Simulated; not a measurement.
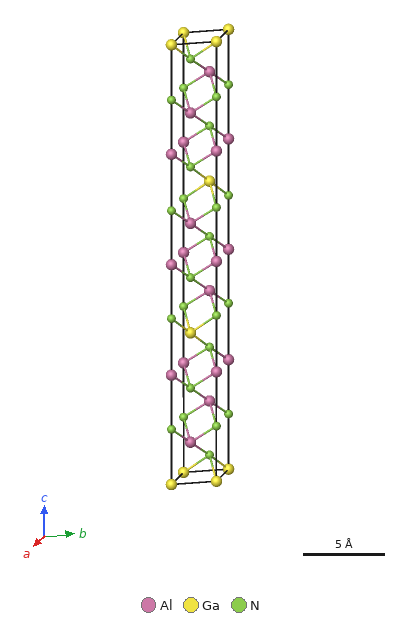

Figure 1. The input geometry (ball-and-stick view of the cell 3 times as large as that of the calculation, set on its symmetry axes, seen slightly off an axis). An atom can appear more than once, as a periodic image. Near neighbours in the periodic cell (some may lie outside the picture): Al has 6 N at 2.02 to 2.03 Å; Ga has 6 N at 2.08 Å; N has 6 Al at 2.03 Å; N has 3 Al at 2.02 Å and 3 Ga at 2.08 Å.

# Band-structure calculation, with input and output: Al3GaN4

- system: Al3GaN4 (R-3m, 8 atoms in the cell)
- method: DFT, r2SCAN+rVV10, plane waves, PAW, no spin polarisation

The structure was built on a prototype by a generator; it need not be a known phase. The geometry comes from this level: r2scan-rvv10.

## The program's output
```
basis.fft_grid_basis auto: the FFT boxes are laid along the combinations [[1, -1, 0], [0, 1, 0], [0, -1, 1]] of the cell's own vectors, 2.884, 9.572 and 2.884 Å long. The dense box has 24×80×24 points. Along the cell's own vectors, as sized, it would have 80×80×80, 11.11 times as many. Of the 12 symmetry operations that the crystal satisfies within crystal.symmetry.tolerance (time reversal apart; of a slab, those that keep its plane) the dense box along the cell's own vectors carries 12, and the one as laid loses 8 of those. basis.fft_grid_basis: typed keeps the cell's own vectors: state it where this run's energies or levels are differenced outside the engine with another run's, or held beside a run that keeps those vectors. Those combinations have planes normal to reciprocal vector 3, as the cell's own vectors have. Each planar average written beside output.write_density, output.write_potential has a row for each plane of the box: 24. The volumetric files lie along those combinations, not along the cell's own vectors: a cube or XSF file states them, and fields.json those of NumPy files.
scf.n_extra_bands = 6 over 21 filled bands (N_el = 42.0): the run solves 27 bands
Engine: dft, aarch64-unknown-linux-gnu
Pseudopotentials: kind: paw
Pseudopotential: Al, paw, valence charge 3, recommended cutoff 500 eV (meta_gga), Al.paw
Pseudopotential: Ga, paw, valence charge 13, recommended cutoff 500 eV (meta_gga), Ga.paw
Pseudopotential: N, paw, valence charge 5, recommended cutoff 500 eV (meta_gga), N.paw
Functional definition: r2SCAN+rVV10
  parameter k0 = 0.174
  parameter k1 = 0.065
  parameter a1 = 4.9479
  exchange = r2scan_x(k0 = k0, k1 = k1, a1 = a1)
  correlation = r2scan_c + rvv10(11.95, 0.0093)
Crystal: 8 atoms, lattice volume = 67.891 Å³
Basis set: ecut = 500 eV, 1703 PW (Γ), FFT grids on a1−a2, a2, −a2+a3, exchange–correlation on 96×320×96 points (64 copies of the dense FFT grid, shifted against one another)
Bands: 27, of which v1, the nominal top of the filled ones, is band 21 counted from 1 (20 counted from 0)
Symmetry: 12 space group operations
Space group: R-3m (ITA 166), of the structure as read, at distance tolerance 4.1e-5 Å
k-points: 189 of 1728
Non-local potential: Al, projectors of the file, l = 0: 2, l = 1: 2, l = 2: 1
Non-local potential: Ga, projectors of the file, l = 0: 2, l = 1: 2, l = 2: 3, l = 3: 1
Non-local potential: N, projectors of the file, l = 0: 2, l = 1: 2, l = 2: 1
PAW form: soft (Blöchl's): semilocal exchange-correlation on the pseudo side does not see the compensation charge
rVV10 density: all electrons in the spheres
PAW frozen core: Al, regenerated for the run's functional (the file was generated under x = pbe(κ = 0.804, μ = 0.2195149727645171), c = pbe(β = 0.06672455060314922))
PAW frozen core: Ga, regenerated for the run's functional (the file was generated under x = pbe(κ = 0.804, μ = 0.2195149727645171), c = pbe(β = 0.06672455060314922))
PAW frozen core: N, regenerated for the run's functional (the file was generated under x = pbe(κ = 0.804, μ = 0.2195149727645171), c = pbe(β = 0.06672455060314922))
PAW one-centre angular grid: Al, 302 points (default); XC on 160 Gauss nodes
PAW one-centre angular grid: Ga, 590 points (default); XC on 160 Gauss nodes
PAW one-centre angular grid: N, 302 points (default); XC on 160 Gauss nodes
Initial density: superposition of atomic densities (neutral atoms: chi_scale 0, normalization atom), corrected by the library's trained network
Initial wavefunctions: pseudopotential atomic-orbital guess
Functional: x = r2scan, c = r2scan + rvv10(b = 11.95, C = 0.0093); τ floored in thin density (d = 2e-4 eV/Å³)
SCF iter   1: F=—  HF=-6956.225970 eV  |F-HF|=—  |Δ(HF+E_count)|=         —  Δρ=9.74e-3  dr2=3.58e-2  dr2_τ=5.77e-1  ethr=1.77e-3  ⟨swp⟩=8.8  Hψ=29115  notcnv=0  defer=9
preconditioner: auto → none  [insulator: Δε(μ)=3.815 eV  Ē_g=16.464 eV  σ=0.030 eV  W_gap=1.00  n_scr=6 (ndim 8)  ℏωp=29.2 eV  f_vac=0.000  D(μ)=0.00/eV (n_scr^D=0)  ε∞_Penn≈4.1]
SCF iter   2: F=—  HF=-6956.685511 eV  |F-HF|=—  |Δ(HF+E_count)|=   4.60e-1  Δρ=5.89e-3  dr2=1.61e-2  dr2_τ=4.32e-4  ethr=8.54e-5  ⟨swp⟩=3.2  Hψ=12335  notcnv=0  defer=275
SCF iter   3: F=—  HF=-6956.686404 eV  |F-HF|=—  |Δ(HF+E_count)|=   8.92e-4  Δρ=3.29e-3  dr2=3.89e-3  dr2_τ=4.83e-4  ethr=3.84e-5  ⟨swp⟩=2.4  Hψ=9059  notcnv=0  defer=275
SCF iter   4: F=—  HF=-6956.685692 eV  |F-HF|=—  |Δ(HF+E_count)|=   7.12e-4  Δρ=4.85e-4  dr2=1.47e-4  dr2_τ=5.50e-5  ethr=9.27e-6  ⟨swp⟩=2.1  Hψ=8511  notcnv=0  defer=275
SCF iter   5: F=—  HF=-6956.685688 eV  |F-HF|=—  |Δ(HF+E_count)|=   3.77e-6  Δρ=1.61e-4  dr2=5.15e-5  dr2_τ=2.20e-6  ethr=3.50e-7  ⟨swp⟩=2.0  Hψ=8702  notcnv=0  defer=275
SCF iter   6: F=—  HF=-6956.685674 eV  |F-HF|=—  |Δ(HF+E_count)|=   1.43e-5  Δρ=5.84e-5  dr2=2.63e-6  dr2_τ=1.29e-7  ethr=1.23e-7  ⟨swp⟩=2.4  Hψ=7653  notcnv=0  defer=275
SCF iter   7: F=—  HF=-6956.685674 eV  |F-HF|=—  |Δ(HF+E_count)|=   3.20e-7  Δρ=2.75e-5  dr2=3.91e-7  dr2_τ=1.79e-8  ethr=6.26e-9  ⟨swp⟩=2.1  Hψ=7476  notcnv=0  defer=275
SCF iter   8: F=-6956.685674 eV  HF=-6956.685674 eV  |F-HF|=2.00e-8  |Δ(HF+E_count)|=   9.88e-8  Δρ=1.17e-5  dr2=7.18e-8  dr2_τ=2.05e-9  ethr=2.38e-10  ⟨swp⟩=15.2  Hψ=34110  notcnv=0
SCF 1 converged in 8 iterations: F = -6956.685674 eV  dr2 = 7.18e-8
  greatest PAW one-centre occupation: 0.997 electrons in one spin orbital (limit 2), on the Ga atom at site 3 (counted from 0), in its partial waves of l = 2
NSCF: frozen V_eff on 8 k-points
SCF converged after 8 iterations
Free energy (F): -6956.685674 eV
Harris-Foulkes:  -6956.685674 eV  (|F-HF|=2.00e-8)
Internal energy: -6956.685674 eV  (E = F + TS)
E sigma→0 (E₀):  -6956.685674 eV
Fermi energy:    13.622297 eV
--- Per-component energies (eV) ---
  E_band       = 136.074427
  E_kinetic    = 741.430427
  E_local      = -3421.764380  (includes V_loc(G=0)·N_el)
  E_nonlocal   = 639.123601
  E_hartree    = 1593.270425
  E_xc         = -419.400359
  E_vxc        = -506.464804  (∫ρ·V_xc dr)
  E_paw        = -3948.091536  (= ΣΔE_a)
  E_vpaw       = -529.736497  (= ΣTr[D̂ρ^β])
  E_aug_tail   = 0.000040  (compensation charges beyond the density's cutoff)
  E_vtau       = 26.949251  (kinetic-family band-sum trace: ∫τ·v_τ [+ j·A + Jᵃ·Aᵃ] dr)
  E_ewald      = -2140.302240
  E_core_change = -0.951652  (= ΣΔE_core)
  E_smearing   = -0.000000  (= −TS)
  E_closure    = 0.000000  (closes the sum)
  Σ components = -6956.685674   (vs F -6956.685674, Δ=0.00e0)
--- Forces (eV/Å), atoms counted from 1 ---
  atom   1  Al     0.00000000     0.00000000     0.00045211
  atom   2  Al     0.00000000    -0.00000000     0.00000000
  atom   3  Al     0.00000000    -0.00000000    -0.00045211
  atom   4  Ga     0.00000000     0.00000000     0.00000000
  atom   5  N     -0.00000000    -0.00000000    -0.00016636
  atom   6  N      0.00000000    -0.00000000    -0.00032395
  atom   7  N      0.00000000     0.00000000     0.00032395
  atom   8  N      0.00000000     0.00000000     0.00016636
  max |Σ_I F_I| component: 2.89e-19 eV/Å
--- Stress (GPa, compression-positive) ---
       -0.003401       0.000000       0.000000
        0.000000      -0.003401       0.000000
        0.000000       0.000000       0.000877
  P = ⅓ Tr σ = -0.0020 GPa (-0.020 kbar)
--- Band table (eV; the first three rows and the last of 189) ---
  k-point 0: bands = ["-6.7009", "-5.4705", "-5.4536", "-3.4594", "-2.7800", "-2.7636", "-2.7636", "-2.5321", "-2.5321", "3.2007", "7.0929", "7.1455", "10.6116", "10.6116", "10.9237", "10.9237", "11.4953", "11.4953", "11.5611", "11.5692", "11.5692", "16.9890", "18.2150", "18.9259", "19.0084", "22.9187", "23.0663"]
  k-point 1: bands = ["-6.5717", "-5.4190", "-5.2920", "-3.4766", "-2.7636", "-2.7448", "-2.7215", "-2.5362", "-2.4731", "3.3337", "6.9596", "7.3042", "10.0503", "10.3780", "10.4649", "10.7381", "10.9012", "11.0190", "11.4389", "11.4913", "11.5991", "17.4078", "18.7582", "19.4125", "19.4428", "22.0343", "22.8468"]
  k-point 2: bands = ["-6.1926", "-5.1848", "-4.9210", "-3.4891", "-2.7344", "-2.6971", "-2.6797", "-2.5430", "-2.2285", "3.7226", "6.6903", "7.4021", "8.8530", "9.1302", "9.4476", "10.1018", "10.2042", "10.3088", "11.1760", "11.3429", "11.4659", "18.0402", "19.4769", "19.8953", "20.4309", "21.2700", "21.8570"]
  k-point 188: bands = ["-6.4335", "-6.3170", "-4.2553", "-4.1697", "-2.7636", "-2.7636", "-2.7607", "-2.5321", "-2.5321", "4.3061", "4.5771", "9.9015", "10.0986", "10.5780", "10.5780", "11.0278", "11.0278", "11.3363", "11.3363", "11.6572", "11.6572", "17.6021", "18.3462", "18.5811", "18.7370", "23.3060", "23.3060"]
```

## File bands.tsv
```
# k_distance	band_0	band_1	band_2	band_3	band_4	band_5	band_6	band_7	band_8	band_9	band_10	band_11	band_12	band_13	band_14	band_15	band_16	band_17	band_18	band_19	band_20	band_21	band_22	band_23	band_24	band_25	band_26
# fermi_ev = 13.622297
# lock_threshold_ev = 1e-6
# [0, 0, 0] at k_distance = 0.000000
# [0.5, 0.5, 0.5] at k_distance = 0.333274
# [0.8281338302, 0.1718661698, 0.5] at k_distance = 1.763140
# [0.5, -0.1718661698, 0.1718661698] at k_distance = 1.988762
# [0.5, 0, 0] at k_distance = 2.737681
# [0.3359330849, -0.3359330849, 0] at k_distance = 3.478054
# [0.6640669151, 0, 0.3359330849] at k_distance = 3.701102
# [0.5, 0, 0.5] at k_distance = 4.416035
# levels_relative_to = fermi_ev
# free_energy_ev = -6956.685674
# largest_residual_norms_ev = 2.703e-4 4.024e-4 2.702e-4 3.009e-4 6.451e-4 7.891e-4 7.426e-4 5.371e-4 5.603e-4 4.145e-4 5.140e-4 6.009e-4 8.029e-4 1.178e-3 1.185e-3 9.750e-4 1.172e-3 1.136e-3 9.402e-4 1.304e-3 1.323e-3 1.070e-3 5.663e-4 8.144e-4 1.163e-3 2.927e-3 2.452e-3
0.000000	-20.323200	-19.092775	-19.075883	-17.081653	-16.402280	-16.385888	-16.385888	-16.154432	-16.154432	-10.421600	-6.529395	-6.476783	-3.010725	-3.010725	-2.698636	-2.698636	-2.127019	-2.127019	-2.061189	-2.053103	-2.053103	3.366728	4.592743	5.303591	5.386106	9.296420	9.444025
0.333274	-20.055753	-19.939302	-17.877584	-17.792039	-16.385883	-16.385883	-16.382951	-16.154445	-16.154445	-9.316194	-9.045168	-3.720836	-3.523660	-3.044279	-3.044279	-2.594538	-2.594538	-2.285967	-2.285967	-1.965070	-1.965070	3.979797	4.723911	4.958763	5.114665	9.683699	9.683699
1.763140	-17.585885	-17.550207	-16.325513	-16.321213	-16.272420	-16.259766	-16.118355	-14.976240	-14.902287	-9.064325	-8.734432	-8.308133	-8.278707	-7.737225	-7.639117	-6.802567	-6.645097	-4.545969	-4.336418	-3.995540	-3.908877	3.700152	5.354461	5.896519	6.863940	8.119570	8.299674
1.988762	-17.585885	-17.550207	-16.325513	-16.321213	-16.272420	-16.259766	-16.118355	-14.976240	-14.902287	-9.064325	-8.734432	-8.308133	-8.278707	-7.737225	-7.639117	-6.802567	-6.645097	-4.545969	-4.336418	-3.995540	-3.908877	3.700152	5.354461	5.896519	6.863940	8.119570	8.299674
2.737681	-18.071970	-17.003795	-16.907709	-16.464745	-16.311562	-16.284955	-16.159234	-16.020572	-14.570361	-9.949620	-9.923848	-9.019992	-8.846237	-5.866482	-5.633565	-4.674656	-4.651544	-4.122827	-3.686661	-3.420767	-2.961515	2.352251	3.892368	5.276440	5.567904	5.664448	6.344402
3.478054	-17.577145	-17.558541	-16.328477	-16.314540	-16.269394	-16.262719	-16.119880	-14.956392	-14.920424	-9.066428	-8.670378	-8.490233	-8.155967	-7.890103	-7.290410	-7.103353	-6.548173	-4.623491	-4.232223	-4.119442	-3.814804	3.697917	5.399909	5.811043	6.883586	7.947364	8.554648
3.701102	-17.577145	-17.558541	-16.328477	-16.314540	-16.269394	-16.262719	-16.119880	-14.956392	-14.920424	-9.066428	-8.670378	-8.490233	-8.155967	-7.890103	-7.290410	-7.103353	-6.548173	-4.623491	-4.232223	-4.119442	-3.814804	3.697917	5.399909	5.811043	6.883586	7.947364	8.554648
4.416035	-18.072126	-17.089616	-16.711219	-16.473706	-16.462007	-16.284966	-16.131622	-16.020578	-14.533323	-10.370176	-9.459821	-8.953819	-8.888127	-5.928781	-5.571154	-4.905381	-4.889238	-4.091926	-3.943061	-2.763726	-2.761419	1.914353	4.304375	4.483974	5.123498	5.335027	7.990141
```

## File v_z.tsv
```
# z_ang	v_es[eV]	v_tot[eV]
# format = dft-planar-average/11
# xc	r2scan
# density_cutoff_ev	2500
# datasets	Al=:simpson_from_first_knot:soft:shift=0	Ga=:simpson_from_first_knot:soft:shift=0	N=:simpson_from_first_knot:soft:shift=0
# lattice	1.441901292	0.832482099	9.426453948
# lattice	-1.441901292	0.832482099	9.426453948
# lattice	0.000000000	-1.664964198	9.426453948
# sites	8
# site	13	0.000000000	0.000000000	21.241198858
# site	13	0.000000000	0.000000000	14.139680922
# site	13	0.000000000	0.000000000	7.038162986
# site	31	0.000000000	0.000000000	0.000000000
# site	7	0.000000000	0.000000000	24.728179145
# site	7	0.000000000	0.000000000	17.609292302
# site	7	0.000000000	0.000000000	10.670069542
# site	7	0.000000000	0.000000000	3.551182699
0.000000	4.352092e0	-8.430779e0
0.398848	4.457729e0	-8.325347e0
0.797697	4.689141e0	-8.046057e0
1.196545	4.866637e0	-7.826399e0
1.595394	4.887124e0	-7.818084e0
1.994242	4.810253e0	-7.882045e0
2.393091	4.795538e0	-7.856972e0
2.791939	4.932549e0	-7.660350e0
3.190788	5.138106e0	-7.356840e0
3.589636	5.240031e0	-7.164659e0
3.988485	5.153627e0	-7.250831e0
4.387333	4.972722e0	-7.459950e0
4.786182	4.882845e0	-7.546981e0
5.185030	4.972722e0	-7.459950e0
5.583879	5.153627e0	-7.250831e0
5.982727	5.240031e0	-7.164659e0
6.381576	5.138106e0	-7.356840e0
6.780424	4.932549e0	-7.660350e0
7.179273	4.795538e0	-7.856972e0
7.578121	4.810253e0	-7.882045e0
7.976969	4.887124e0	-7.818084e0
8.375818	4.866637e0	-7.826399e0
8.774666	4.689141e0	-8.046057e0
9.173515	4.457729e0	-8.325347e0
```

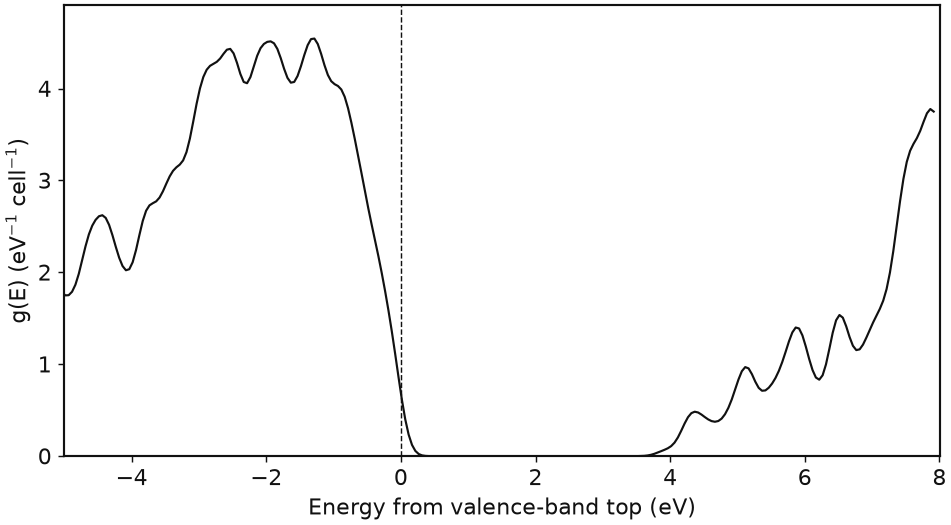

Figure 2. Density of states (the curve is built from the levels of the k mesh with Gaussians 0.3 eV wide, which also blur the band edges), with energies from the valence-band top. There is a gap of 3.88 eV on the k-point mesh. Small ripples come from the finite k-point mesh.

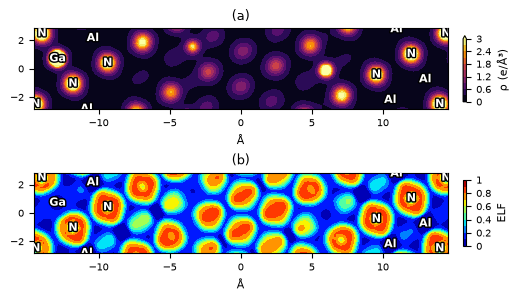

Figure 3. (a) valence pseudo-density; (b) ELF on the (111) plane of the conventional cell. Al–N (2.02 Å): ρ at the midpoint is about 0.53 e/Å³; the ELF is about 0.80 at the midpoint. Ga–N (2.08 Å): ρ at the midpoint is about 0.56 e/Å³; the ELF is about 0.35 at the midpoint. Away from the nuclei the density in this plane falls to 0.1 e/Å³ at its lowest. The fields are those of the smooth PAW valence density.

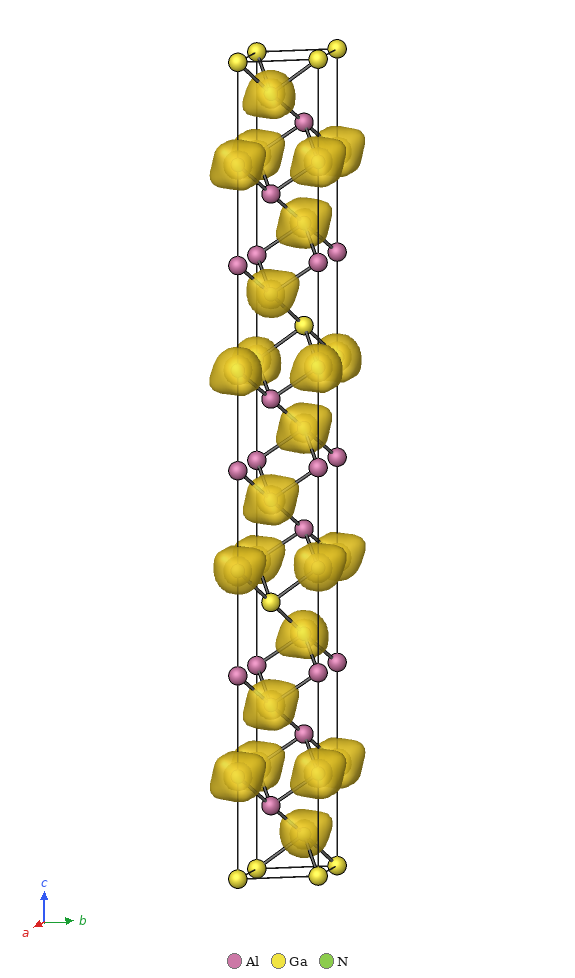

Figure 4. Isosurface of the ELF at 0.75 (yellow), seen slightly off an axis. Core shells and regions of very low density are left out. Sticks mark near contacts. The outline is the cell set on symmetry axes. Along the contacts the grid gives the following. Al–N (2.02 Å): the ELF is about 0.80 at the midpoint. Ga–N (2.08 Å): the ELF is about 0.35 at the midpoint.

The run was set up as follows.

## The input
```yaml
crystal:
  lattice:
    - [1.4419012916, 0.8324820989, 9.4264539478]
    - [-1.4419012916, 0.8324820989, 9.4264539478]
    - [0.0, -1.6649641978, 9.4264539478]
  atoms:
    - { symbol: Al, position: [0.7511201623, 0.7511201623, 0.7511201623] }
    - { symbol: Al, position: [0.5, 0.5, 0.5] }
    - { symbol: Al, position: [0.2488798377, 0.2488798377, 0.2488798377] }
    - { symbol: Ga, position: [0.0, 0.0, 0.0] }
    - { symbol: "N", position: [0.8744249351, 0.8744249351, 0.8744249351] }
    - { symbol: "N", position: [0.6226905826, 0.6226905826, 0.6226905826] }
    - { symbol: "N", position: [0.3773094174, 0.3773094174, 0.3773094174] }
    - { symbol: "N", position: [0.1255750649, 0.1255750649, 0.1255750649] }
kpoints:
  mp_grid: { grid: [12, 12, 12] }
  band_path:
    path:
      - [0.0, 0.0, 0.0]
      - [0.5, 0.5, 0.5]
      - [0.8281338302, 0.1718661698, 0.5]
      - [0.5, -0.1718661698, 0.1718661698]
      - [0.5, 0.0, 0.0]
      - [0.3359330849, -0.3359330849, 0.0]
      - [0.6640669151, 0.0, 0.3359330849]
      - [0.5, 0.0, 0.5]
    npoints: 1
hamiltonian:
  xc: r2scan
  dispersion: rvv10
scf:
  occupations: { method: fermi_dirac, width: 0.03 }
  n_extra_bands: 6
output:
  forces: true
  stress: true
  eigenvalues: true
  write_density: true
  write_potential: true
  elf: true
  volumetric_format: npy
```

Launched with:
```bash
dft run input.yaml --threads 4 --pin off --max-ram 4608MiB --backend cpu --events-out ev --progress --plain --runs-dir out
```

## Key numbers

| quantity | value |
| --- | --- |
| outcome | converged |
| space group (tolerance 0.01 Å) | R-3m (166) |
| electrons treated | 42 |
| free energy | −6956.6857 eV |
| Fermi energy | 13.622 eV |
| gap on the k-point mesh | 3.88 eV |
| pressure | 0.00 GPa |
| largest force (length of the vector) | under 0.001 eV/Å |
| hardware | 4 threads of Arm Neoverse V2, 24 GiB of memory available, shared host |
| wall time | 17 s (CPU time 65 s) |
| peak memory | 0.84 GiB |
